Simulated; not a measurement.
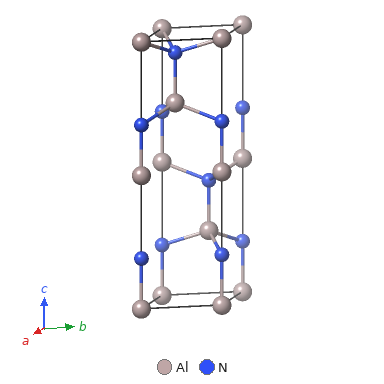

System: AlN, space group P6_3mc (No. 186) (cell built by us, not taken from a database). The picture shows the cell.

The given structure:
```
CELL_PARAMETERS angstrom
3.10332 0.00000 0.00000
-1.55166 2.68755 0.00000
0.00000 0.00000 10.04918
ATOMIC_POSITIONS crystal
Al 0.00000 0.00000 0.99870
Al 0.33333 0.66667 0.24981
Al 0.00000 0.00000 0.49870
Al 0.66667 0.33333 0.74981
N 0.00000 0.00000 0.18824
N 0.33333 0.66667 0.43825
N 0.00000 0.00000 0.68824
N 0.66667 0.33333 0.93825
```

How it was computed, with an electronic-structure code: Born effective charges by linear response at the zone centre, in units of the proton charge, Cartesian axes of the given cell; DFT, PBEsol, plane waves, PAW. Level: PBEsol, no spin polarisation.

periodic directions 3; potentials PAW; wave cutoff 420 eV; k mesh 9×9×2.

What does the calculation give for the mean Born effective charge of each atom? The cases: Al 1; Al 2; Al 3; Al 4; N 1; N 2; N 3; N 4.

Al 1 and Al 3 share the largest size, 2.59 e, and the charges add up to 0.00 e. Al 1 and Al 3 are equally anisotropic; for Al 1: its diagonal components run from 2.52 to 2.72 e.

```json
{"atom": "Al 1", "mean Born effective charge (e)": "2.59", "Born charge xx (e)": "2.525", "Born charge zz (e)": "2.721"}
{"atom": "Al 2", "mean Born effective charge (e)": "2.54", "Born charge xx (e)": "2.552", "Born charge zz (e)": "2.503"}
{"atom": "Al 3", "mean Born effective charge (e)": "2.59", "Born charge xx (e)": "2.525", "Born charge zz (e)": "2.721"}
{"atom": "Al 4", "mean Born effective charge (e)": "2.54", "Born charge xx (e)": "2.552", "Born charge zz (e)": "2.503"}
{"atom": "N 1", "mean Born effective charge (e)": "-2.56", "Born charge xx (e)": "-2.527", "Born charge zz (e)": "-2.634"}
{"atom": "N 2", "mean Born effective charge (e)": "-2.56", "Born charge xx (e)": "-2.549", "Born charge zz (e)": "-2.589"}
{"atom": "N 3", "mean Born effective charge (e)": "-2.56", "Born charge xx (e)": "-2.527", "Born charge zz (e)": "-2.634"}
{"atom": "N 4", "mean Born effective charge (e)": "-2.56", "Born charge xx (e)": "-2.549", "Born charge zz (e)": "-2.589"}
```

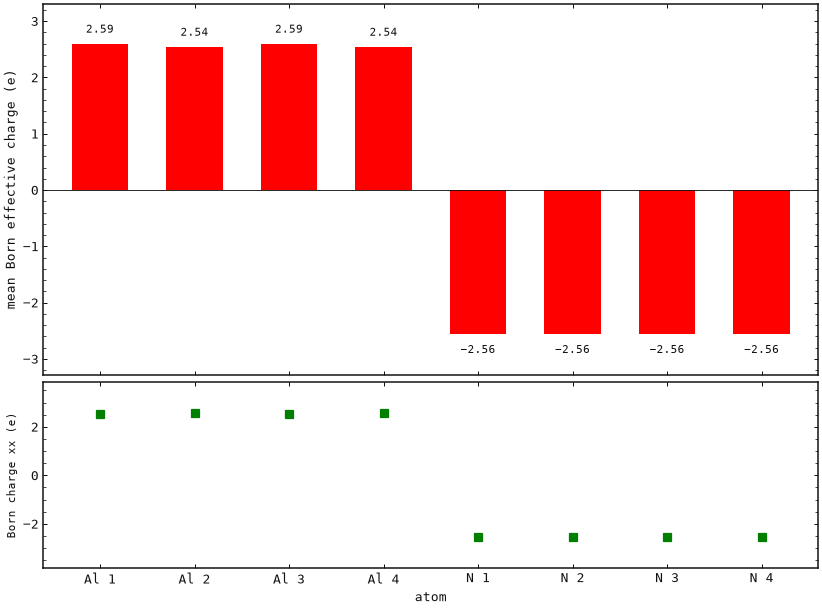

Note: response not fully shown to be converged on the k mesh.

Run time: the PBEsol phonon run behind this needed 45 s on 4 threads of Arm Neoverse V1, with a peak memory of 0.74 GiB. Command: `dft run input.yaml --threads 4 --pin off --max-ram 7372MiB --backend cpu --events-out ev --progress --plain --runs-dir out`. The host was shared with other jobs. The program was a development build.
